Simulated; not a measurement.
A series of calculations on Si$_{16}$H

## 1. Relaxation

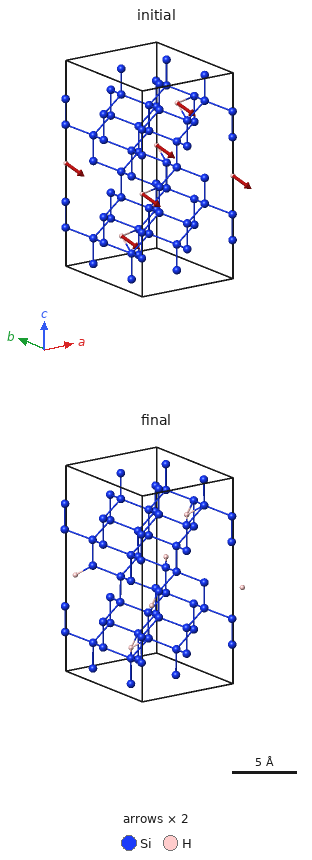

The structure of a defect cell of composition Si16H before (top) and after (bottom) a relaxation, at one scale. The red arrows give the displacements, magnified 2 times.

Style: ball-and-stick. Shown: the conventional cell (3 times the calculation's cell) (origin shifted), from a free direction. Lengths and directions refer to the drawn axes.

It is an interstitial H in diamond Si. The run prepares the start of a later molecular dynamics calculation, from a guessed geometry.

Method: DFT PBE, scalar-relativistic, plane waves, PAW. Settings: plane-wave cutoff 420 eV; k-point mesh 2 × 2 × 2; occupations fermi dirac; smearing width 0.02 eV; collinear spin; atoms relaxed in a fixed cell; force threshold 0.08 eV/Å; at most 25 steps.

> Summarise the run.

The atom that moves furthest is the H atom (0.92 Å along [2 −2 −1]). By element the largest moves are H 0.92 Å, Si 0.08 Å. The cell doesn't change. Among the contacts that change: H–Si 2.216 → 1.703 Å, H–Si 2.234 → 1.982 Å, Si–Si 2.351 → 2.382 Å, Si–Si 2.351 → 2.342 Å. After 8 geometry steps the energy has fallen by 0.248 eV per cell of the calculation. The largest force component goes from 0.13 to 0.055 eV/Å. The forces were under the threshold at step 1 (counted from 0), but the run went on from there. The program noted that the starting moments weren't kept.

Limits of the set-up: the k-point mesh may be coarse for a cell with partly filled bands; the program's low-accuracy preset was used; the periodic images lie only 7.7 Å apart, so the values are limited by the cell's size.

## 2. Dynamics

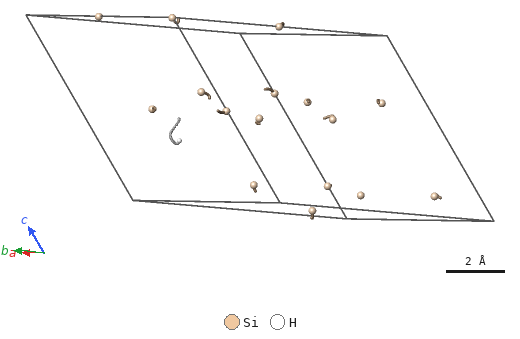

Molecular dynamics of Si with an interstitial H (17 atoms in the cell), of which 38 fs are on record. Dots mark each atom's position at evenly spaced times, in the colour of its element; spheres stand at the starting positions. Seen from a free direction in the reduced simulation cell.

Method: DFT PBE, scalar-relativistic, plane waves, PAW. Run with plane-wave cutoff 420 eV; k-point mesh 2 × 2 × 2; Fermi-Dirac smearing 0.02 eV; spin collinear; low-accuracy preset; constant energy (NVE); velocities drawn for 2400 K; time step 0.5 fs.

Input
```yaml
accuracy: low
crystal:
  lattice:
    - [0.0, 5.43, 5.43]
    - [5.43, 0.0, 5.43]
    - [5.43, 5.43, 0.0]
  atoms:
    - { symbol: Si, position: [0.00921179, -0.00123864, -0.00222225] }
    - { symbol: Si, position: [0.13462477, 0.12550183, 0.12011239] }
    - { symbol: Si, position: [0.01181453, -0.00476747, 0.49519824] }
    - { symbol: Si, position: [0.13209521, 0.1222693, 0.62232136] }
    - { symbol: Si, position: [0.00723213, 0.49973803, -0.00028144] }
    - { symbol: Si, position: [0.13055686, 0.62530048, 0.12528501] }
    - { symbol: Si, position: [0.00923511, 0.49773788, 0.49875818] }
    - { symbol: Si, position: [0.13461745, 0.6201395, 0.625476] }
    - { symbol: Si, position: [0.50899142, -0.00145302, -0.00245331] }
    - { symbol: Si, position: [0.63412396, 0.12752205, 0.11872312] }
    - { symbol: Si, position: [0.50824468, -0.00126264, 0.49867334] }
    - { symbol: Si, position: [0.63753503, 0.12206329, 0.62204421] }
    - { symbol: Si, position: [0.50621866, 0.50053609, 0.00053276] }
    - { symbol: Si, position: [0.63286321, 0.62504853, 0.12497696] }
    - { symbol: Si, position: [0.50899923, 0.49758393, 0.49847815] }
    - { symbol: Si, position: [0.63412102, 0.6187673, 0.62747429] }
    - { symbol: H, position: [0.66643585, 0.84180027, 0.34189739] }
magnetization:
  spin_polarized: true
basis:
  ecutwfc: 420.0
kpoints:
  mp_grid: { grid: [2, 2, 2] }
hamiltonian:
  xc: pbe
scf:
  occupations: { method: fermi_dirac, width: 0.02 }
  lower_state_search: "off"
md:
  timestep: 0.5
  n_steps: 80
  ensemble: nve
  temperature: 2400.0
  initial_velocities: maxwell_boltzmann
  seed: 332553
```

Launched with:
```bash
dft run input.yaml --threads 1 --pin off --max-ram 3072MiB --backend cpu --events-out ev --progress --plain --runs-dir out
```

**What do the traces tell about the motion?**

In the second half of the run the atoms are, in the root-mean-square, this far from where they began (common drift taken out): H 0.53 Å, Si 0.27 Å. The run lasts only 38 fs, too short to tell vibration from diffusion. Over the second half the temperature averages 1269 K (spread ±274 K). The first frame carries almost no forces, so kinetic energy first flows into potential energy: the temperature drops from 2400 to 873 K within 19.5 fs, and without a thermostat its mean stays below the start. The potential energy still changes at the end, so equilibrium isn't shown. The potential energy in the second half lies on average 138 meV per atom above the first frame. The total energy stays between −0.05 and 0.11 meV per atom of its start. A straight-line fit has a slope that amounts to +0.00034 meV per atom over 38 fs (under 0.1 % of the mean kinetic energy), and the ripple about it is under 0.1 % of the kinetic energy's fluctuation. With a drift under 2 % and a ripple under 7 %, the integration is accurate. The run was cut off by its time limit after 75 steps.

Limits of the set-up: the program's low-accuracy preset was used; the periodic images lie only 7.7 Å apart, so the values are limited by the cell's size.

## 3. Dynamics

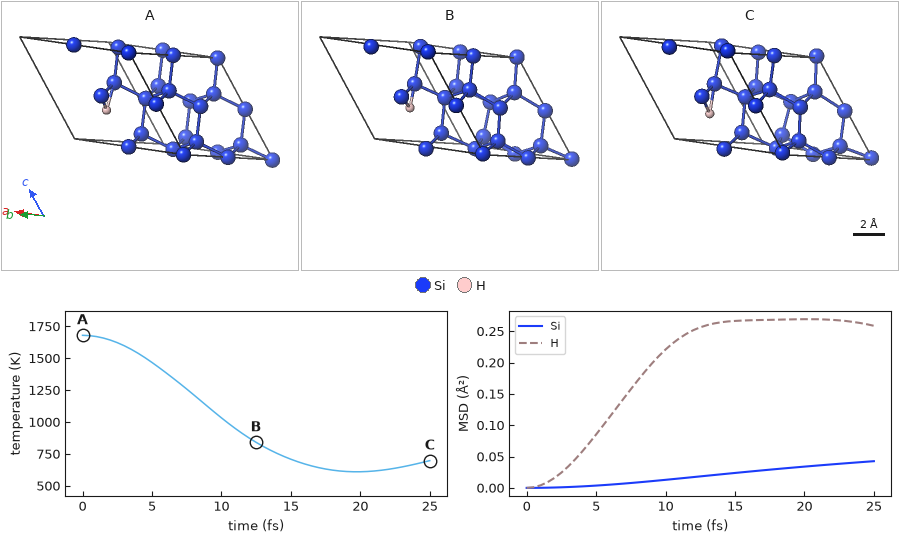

First-principles dynamics of Si with an interstitial H (17 atoms in the cell), 25 fs long. Frames (A at 0 fs, B at 12.5 fs, C at 25 fs) and the history of the run. Style: ball-and-stick. Shown: the reduced simulation cell, from a free direction. Bonds to atoms that aren't drawn are left out. Lengths and directions refer to the drawn axes.

Method: DFT PBE, scalar-relativistic, plane waves, PAW. Set-up: plane-wave cutoff 420 eV; k-point mesh 2 × 2 × 2; Fermi-Dirac smearing 0.02 eV; spin collinear; low-accuracy preset; constant energy (NVE); velocities drawn for 1680 K; time step 0.5 fs.

What happens in this trajectory?

Root-mean-square distances from the starting positions over the second half, with the common drift of all atoms taken out: H 0.52 Å, Si 0.18 Å. The run lasts only 25 fs, too short to tell vibration from diffusion. The mean temperature in the second half is 672 K (standard deviation 63 K). The first frame carries almost no forces, so kinetic energy first flows into potential energy: the temperature drops from 1680 to 610 K within 19.5 fs, and without a thermostat its mean stays below the start. The potential energy in the second half lies on average 123 meV per atom above the first frame. The total energy stays between 0 and 0.054 meV per atom of its start. A straight-line fit has a slope that amounts to +0.049 meV per atom over 25 fs (under 0.1 % of the mean kinetic energy), and the ripple about it is under 0.1 % of the kinetic energy's fluctuation. With a drift under 2 % and a ripple under 7 %, the integration is accurate.

Limits of the set-up: the k-point mesh may be coarse for a cell with partly filled bands; the program's low-accuracy preset was used; the periodic images lie only 7.7 Å apart, so the values are limited by the cell's size.

The run took roughly 5 core-minutes on a shared host.
